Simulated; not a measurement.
# Run report: HfSiO4, band-structure calculation (part 2 of 2)

Continued. System: HfSiO4 (P2₁, 12 atoms in the cell). Method: DFT, PBE0, plane waves, PAW, no spin polarisation; cutoff 420 eV, 4×4×4 k-mesh, fixed occupations. The structure was built on a prototype by a generator; it need not be a known phase. The geometry comes from this level: r2SCAN.

Geometry of the input (Å; fractional positions):
```
4.5996  0.0000  0.0992
0.0000  5.0918  0.0000
0.1027  0.0000  5.2937
Hf 0.2239  0.2220  0.0894
Si 0.3033  0.7448  0.4144
Si 0.6967  0.2448  0.5856
Hf 0.7761  0.7220  0.9106
O  -0.0469  0.3223  0.3731
O  0.0639  0.8490  0.1606
O  0.4994  0.5322  0.6240
O  0.5402  1.0556  0.8287
O  0.5006  1.0322  0.3760
O  0.4598  0.5556  0.1713
O  0.9361  0.3490  0.8394
O  1.0469  0.8223  0.6269
```

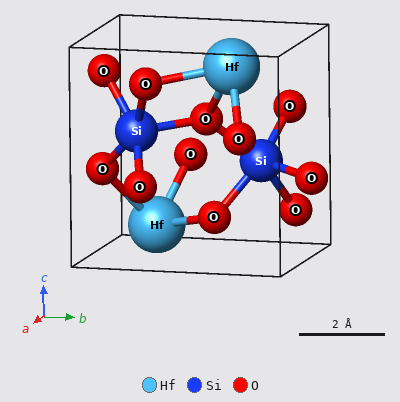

*The input geometry (ball-and-stick view of the cell of the calculation, seen slightly off an axis). An atom can appear more than once, as a periodic image.*

Output, continued
```
--- Forces (eV/Å), atoms counted from 1 ---
  atom   1  Hf     0.00117246    -0.05637372     0.07047766
  atom   2  Si    -0.06898397     0.02047932     0.01380525
  atom   3  Si     0.06898397     0.02047932    -0.01380525
  atom   4  Hf    -0.00117246    -0.05637372    -0.07047766
  atom   5  O     -0.06541583    -0.02504538     0.05075791
  atom   6  O      0.06481618     0.01463943     0.00743152
  atom   7  O      0.03991708    -0.01587508    -0.01066590
  atom   8  O      0.04933663     0.06218764    -0.06179657
  atom   9  O     -0.03991708    -0.01587508     0.01066590
  atom  10  O     -0.04933663     0.06218764     0.06179657
  atom  11  O     -0.06481618     0.01463943    -0.00743152
  atom  12  O      0.06541583    -0.02504538    -0.05075791
  max |Σ_I F_I| component: 2.44e-5 eV/Å
--- Stress (GPa, compression-positive) ---
       -0.273851      -0.000000       0.146688
       -0.000000      -0.137515       0.000000
        0.146684       0.000000      -0.824015
  P = ⅓ Tr σ = -0.4118 GPa (-4.118 kbar)
--- Band table (eV; the first three rows and the last of 30) ---
  k-point 0: bands = ["-53.5089", "-53.4950", "-21.2387", "-21.1153", "-21.0216", "-20.9712", "-20.9026", "-20.8467", "-11.6782", "-10.0564", "-9.6881", "-9.3107", "-8.6762", "-8.6470", "-8.3751", "-8.3253", "-3.3729", "-3.3614", "-3.3460", "-3.3457", "-3.3359", "-3.3341", "-3.3310", "-3.3309", "-3.3230", "-3.3184", "-3.3061", "-3.2938", "-3.2935", "-3.2881", "0.6056", "2.6110", "3.2951", "3.6924", "4.1600", "4.7416", "4.9491", "4.9540", "5.3153", "5.8828", "5.9576", "6.3052", "6.5112", "6.5652", "7.2209", "7.2860", "7.5942", "8.1507", "8.6894", "8.9599", "9.2240", "9.3858", "9.5761", "9.7100", "16.2176", "17.1040", "17.2194", "17.6149", "17.7630", "18.1414", "18.8896"]
  k-point 1: bands = ["-53.5089", "-53.4950", "-21.2374", "-21.1140", "-21.0285", "-20.9698", "-20.9033", "-20.8472", "-11.4823", "-10.1914", "-9.7504", "-9.3895", "-8.8773", "-8.7290", "-8.2192", "-8.1719", "-3.3767", "-3.3630", "-3.3506", "-3.3435", "-3.3373", "-3.3345", "-3.3314", "-3.3309", "-3.3249", "-3.3186", "-3.3106", "-3.2964", "-3.2881", "-3.2833", "0.7759", "2.7314", "3.3335", "3.9310", "4.2118", "4.6598", "5.1107", "5.1785", "5.2567", "5.6690", "5.9742", "6.3436", "6.7889", "6.8430", "6.9937", "7.1517", "7.4842", "8.0398", "8.2384", "8.4820", "8.9653", "9.3014", "9.3653", "9.5999", "16.3438", "17.2757", "17.4498", "18.0634", "18.1303", "18.3419", "18.9286"]
  k-point 2: bands = ["-53.5089", "-53.4950", "-21.2361", "-21.1128", "-21.0348", "-20.9689", "-20.9041", "-20.8478", "-11.1621", "-10.5343", "-9.7235", "-9.4223", "-9.0178", "-8.8385", "-8.0867", "-8.0773", "-3.3806", "-3.3650", "-3.3521", "-3.3459", "-3.3387", "-3.3346", "-3.3313", "-3.3309", "-3.3261", "-3.3188", "-3.3096", "-3.3035", "-3.2815", "-3.2788", "0.9671", "2.5601", "3.7137", "4.1957", "4.5182", "4.5200", "5.1591", "5.3280", "5.3849", "5.8679", "5.8822", "6.2697", "6.4603", "6.5711", "6.8411", "7.3488", "7.6551", "7.6757", "7.9771", "8.0590", "8.7740", "9.0806", "9.2848", "9.5222", "16.4485", "17.4324", "17.5615", "18.2630", "18.5031", "18.9160", "19.1808"]
  k-point 29: bands = ["-53.5018", "-53.5018", "-21.2240", "-21.2240", "-20.9930", "-20.9930", "-20.8534", "-20.8534", "-10.6538", "-10.6538", "-9.3297", "-9.3297", "-9.0186", "-9.0186", "-8.5096", "-8.5096", "-3.3621", "-3.3621", "-3.3526", "-3.3526", "-3.3369", "-3.3369", "-3.3285", "-3.3285", "-3.3268", "-3.3268", "-3.3061", "-3.3061", "-3.2980", "-3.2980", "1.7518", "1.7518", "3.9398", "3.9398", "4.7339", "4.7339", "4.9541", "4.9541", "5.5571", "5.5571", "6.2657", "6.2657", "6.7158", "6.7158", "7.4436", "7.4436", "7.6344", "7.6344", "8.3026", "8.3026", "8.4537", "8.4537", "9.3438", "9.3438", "17.2235", "17.2235", "17.6037", "17.6037", "18.5417", "18.5417", "19.6651"]
```

File v_z.tsv
```
# z_ang	v_es[eV]	v_tot[eV]
# format = dft-planar-average/11
# xc	pbe0
# density_cutoff_ev	1680
# datasets	Hf=:simpson_from_first_knot:soft:fock:shift=0	Si=:simpson_from_first_knot:soft:fock:shift=0	O=:simpson_from_first_knot:soft:fock:shift=0
# lattice	4.599633375	0.000000000	0.099179947
# lattice	0.000000000	5.091815005	0.000000000
# lattice	0.102728989	0.000000000	5.293677329
# sites	12
# site	72	1.039154571	1.130297156	0.495398496
# site	14	1.437817639	3.792569055	2.223633429
# site	14	3.264544725	1.246661553	3.169223847
# site	72	3.663207793	3.676204658	4.897458780
# site	8	-0.177501332	1.641295096	1.970469918
# site	8	0.310516962	4.322853363	0.856553706
# site	8	2.361289170	2.710091875	3.352609258
# site	8	2.569634265	5.374996164	4.440372324
# site	8	2.341073194	5.255999378	2.040248018
# site	8	2.132728099	2.829088661	0.952484952
# site	8	4.391845402	1.776945860	4.536303569
# site	8	4.879863696	4.187202599	3.422387358
0.000000	5.247753e0	-3.585946e0
0.147074	5.379381e0	-3.550409e0
0.294149	5.187324e0	-3.888512e0
0.441223	4.658767e0	-4.657844e0
0.588297	4.246379e0	-5.272531e0
0.735371	4.152793e0	-5.290047e0
0.882446	4.746732e0	-4.579929e0
1.029520	6.083997e0	-3.122710e0
1.176594	7.954145e0	-1.075193e0
1.323669	9.467705e0	5.775353e-1
1.470743	9.774221e0	1.007161e0
1.617817	8.878970e0	1.684973e-1
1.764891	7.210363e0	-1.507313e0
1.911966	5.819953e0	-2.950778e0
2.059040	5.151927e0	-3.698282e0
2.206114	5.357431e0	-3.392021e0
2.353188	6.110967e0	-2.516883e0
2.500263	7.122682e0	-1.442951e0
2.647337	7.781830e0	-7.222008e-1
2.794411	7.122682e0	-1.442951e0
2.941486	6.110967e0	-2.516883e0
3.088560	5.357431e0	-3.392021e0
3.235634	5.151927e0	-3.698282e0
3.382708	5.819953e0	-2.950778e0
3.529783	7.210363e0	-1.507313e0
3.676857	8.878970e0	1.684973e-1
3.823931	9.774221e0	1.007161e0
3.971006	9.467705e0	5.775353e-1
4.118080	7.954145e0	-1.075193e0
4.265154	6.083997e0	-3.122710e0
4.412228	4.746732e0	-4.579929e0
4.559303	4.152793e0	-5.290047e0
4.706377	4.246379e0	-5.272531e0
4.853451	4.658767e0	-4.657844e0
5.000525	5.187324e0	-3.888512e0
5.147600	5.379381e0	-3.550409e0
```

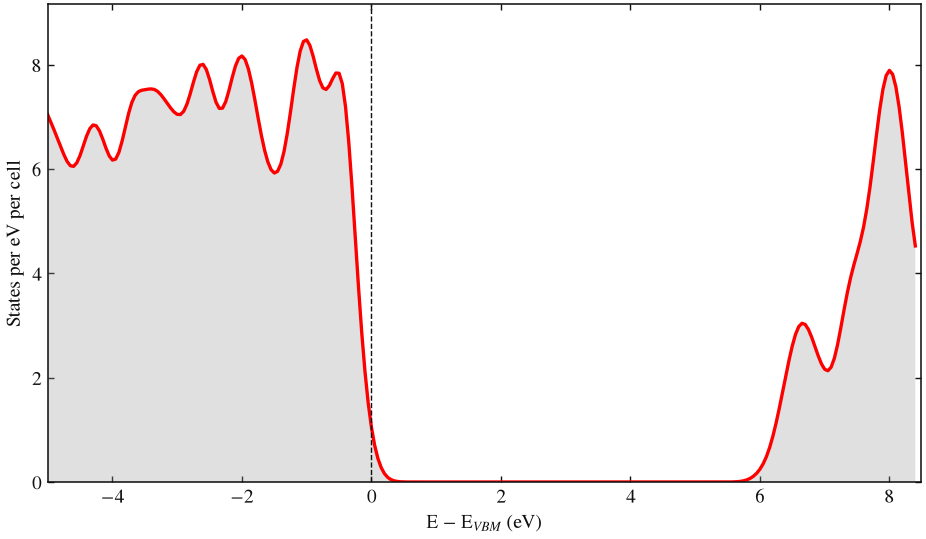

*Density of states (the curve is built from the levels of the k mesh with Gaussians 0.4 eV wide, which also blur the band edges), with energies from the valence-band top.*

There is a gap of 6.08 eV on the k-point mesh. Small ripples come from the finite k-point mesh.

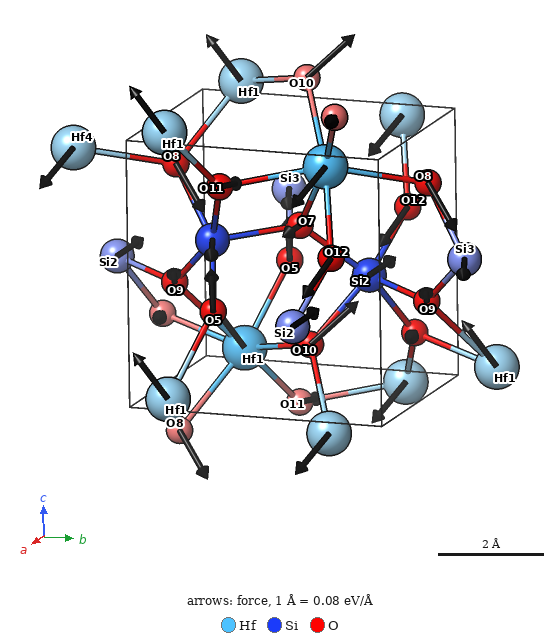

*Forces on the atoms as black arrows (ball-and-stick view of the cell of the calculation, seen slightly off an axis; neighbours outside the cell are drawn fainter; atoms are numbered from 1 in the order of the input).*

The largest act on O8, O10 (0.10 eV/Å); Hf1, Hf4 (0.09 eV/Å); O5, O12 (0.09 eV/Å); Si2, Si3 (0.07 eV/Å), among others. The geometry is not a stationary point of this energy.

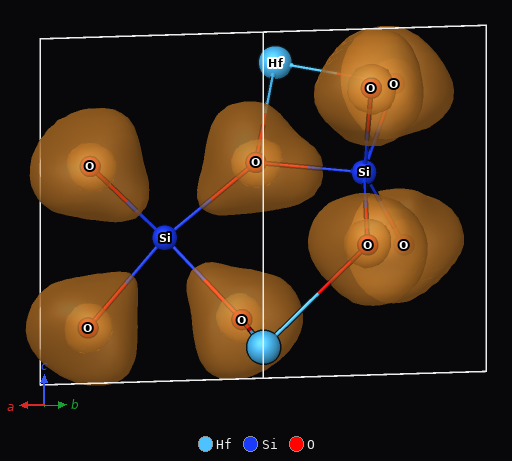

*Isosurface of the electron localisation function at 0.7 (orange), seen along [110]. Core shells and regions of very low density are left out. Sticks mark near contacts. The outline is the cell set on symmetry axes.*

Along the contacts the grid gives the following. Hf–O (1.98 Å): the ELF peaks at about 0.80 in the valence shell of O, 0.6 Å from its nucleus, and drops to about 0.20 between the two atoms. In a PAW calculation such maps are meaningful between the atoms, not at the nuclei.

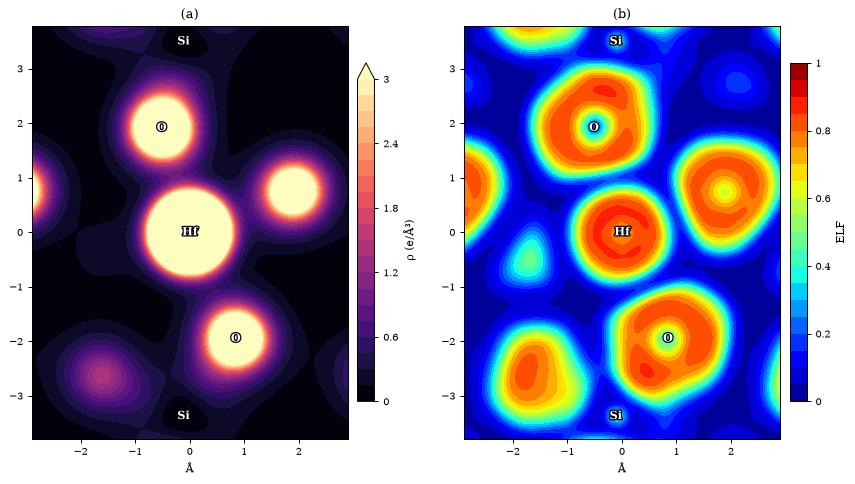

*(a) valence pseudo-density; (b) electron localisation function on the (101̄) plane of the conventional cell.*

Atoms in the plane: Hf, Si and O. Hf–O (1.98 Å): the density is about 1 e/Å³ at the midpoint; the ELF peaks at about 0.80 in the valence shell of O, 0.6 Å from its nucleus, and drops to about 0.20 between the two atoms. Hf–O (2.14 Å): the density is about 0.65 e/Å³ at the midpoint; the ELF peaks at about 0.85 in the valence shell of O, 0.6 Å from its nucleus, and drops to about 0.15 between the two atoms. Away from the nuclei the density in this plane falls to 0.04 e/Å³ at its lowest. The strong features right at Hf lie inside the PAW spheres (semicore, d or f shells) and say nothing about bonding.

Results in brief

- outcome: converged
- space group (tolerance 0.01 Å): P2₁ (4)
- electrons treated: 108
- free energy: −37265.6567 eV
- Fermi energy: 9.890 eV
- gap on the k-point mesh: 6.08 eV
- pressure: −0.41 GPa
- largest force (length of the vector): 0.101 eV/Å
- hardware: 1 × NVIDIA H100 80GB HBM3, 2 threads of AMD EPYC (Zen 3), 1656 GiB of memory available, shared host
- wall time: 2.4 min (CPU time 3.1 min)
- peak memory: 3.6 GiB

Notes

Warnings of the run: the exchange loop's threshold is looser than advised for the stress; the SCF threshold is looser than advised for the printed stress. Spin–orbit coupling is left out, which matters for Hf.
